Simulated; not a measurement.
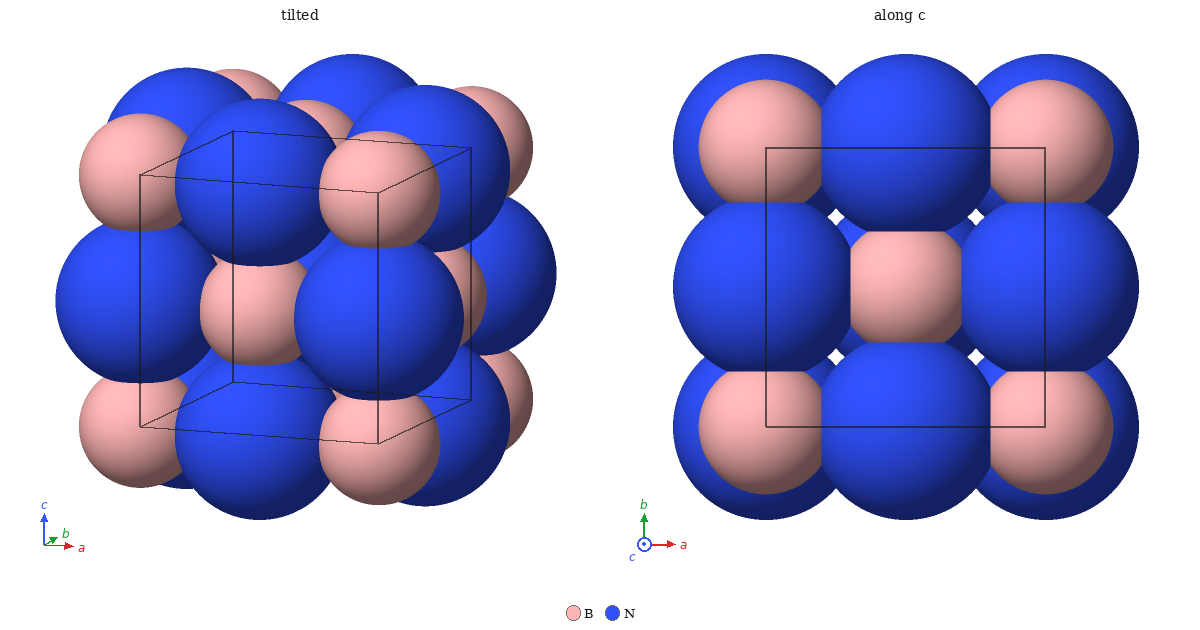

Shown here is a space-filling view of the crystal, taken slightly off an axis and along the c axis. Lines trace the edges of the conventional unit cell.

BN, rock salt (NaCl type), space group Fm-3m (No. 225), a = 3.492 Å, b = 3.492 Å, c = 3.492 Å, α = 90.00°, β = 90.00°, γ = 90.00°. The model was built from a structure type filled with these elements by a generator (whether the compound takes this form wasn't checked). Earlier steps of the study, as a rule a relaxation of our own, may have changed the cell and positions, so they can lie some per cent off the listed ones. A calculation with the program used it as input.

This one geometry was computed with an electronic-structure code (DFT, plane waves, PAW) at six levels of theory: PBE, r2SCAN, r2SCAN0, PBE0, LDA and HSE06. It was relaxed beforehand with r2SCAN.

Which level gives the highest pressure at this volume, and what does that say about its equilibrium volume?

Answer. Highest: PBE (3.9 GPa), which points to the largest equilibrium volume. Lowest, with the smallest volume: LDA (-11.0 GPa). Levels within 0.5 GPa of each other can't be told apart.

How does the band gap change with the level of theory?

Answer. PBE: a gap of 1.20 eV, indirect; r2SCAN: a gap of 1.34 eV, indirect; LDA: a gap of 1.36 eV, indirect; HSE06: a gap of 2.18 eV, indirect; PBE0: a gap of 2.92 eV, indirect; r2SCAN0: a gap of 3.02 eV, indirect.

Collect the results in a table.

Answer.
| level | cutoff (eV) | k-mesh of the run's cell | gap (eV) | pressure (GPa) |
| --- | --- | --- | --- | --- |
| PBE | 420 | 12×12×12 | 1.20 | 3.9 |
| r2SCAN | 500 | 12×12×12 | 1.34 | 0.0 |
| r2SCAN0 | 500 | 8×8×8 | 3.02 | -9.7 |
| PBE0 | 420 | 8×8×8 | 2.92 | -8.5 |
| LDA | 420 | 12×12×12 | 1.36 | -11.0 |
| HSE06 | 420 | 8×8×8 | 2.18 | -8.4 |

Gaps are taken on the k-mesh, the band path or extra points of each run.

Wall time of the runs with 2 atoms in the input: LDA single point, 0.58 s; PBE band structure, 0.66 s; r2SCAN single point, 1.2 s; PBE0 single point, 18 s; HSE06 single point, 19 s; r2SCAN0 single point, 22 s. They ran on 2 threads of Arm Neoverse V1. Launch command: `dft run input.yaml --threads 2 --pin off --max-ram 2211MiB --backend cpu --events-out ev --progress --plain --runs-dir out`. This isn't a like-for-like benchmark. The hosts were shared, so the times are rough. The program was a development build.
